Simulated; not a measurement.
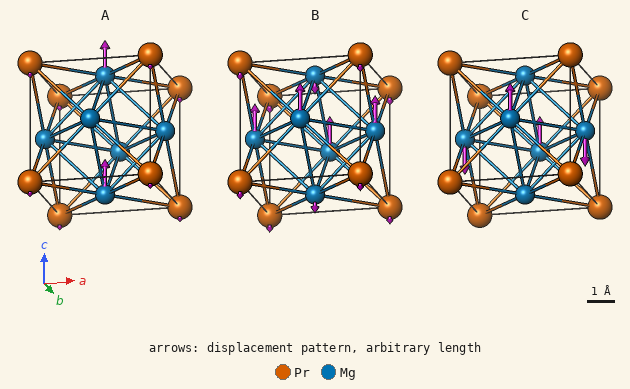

Modes of a crystal of PrMg₃ (a generated structure), space group Pm-3m (No. 221), at the zone centre (one member of each degenerate set). Displacements are drawn as purple arrows; their common scale and sign are arbitrary. The picture is a ball-and-stick view of the cell of the calculation, seen from a free direction.

The calculation used DFT PBE, scalar-relativistic, plane waves, PAW.

The frequencies depend somewhat on the k-mesh and the smearing.

**Give the symmetry species and the selection rules of each.**

A is T₁u, infrared-active by symmetry (132 cm⁻¹). B is T₁u, infrared-active by symmetry (197 cm⁻¹). C is T₂u, silent by symmetry (neither infrared- nor Raman-active) (182 cm⁻¹). The crystal has a centre of inversion, so no mode is both. In a metal the free carriers screen the infrared response.

Limits of the set-up: 4f states are treated without a Hubbard U.

Cost: the PBE phonon run behind this took 14 min of wall time on one thread of Intel Xeon Platinum 8375C (Ice Lake), with a peak memory of 1.8 GiB. The host was shared, and the program was a development build.
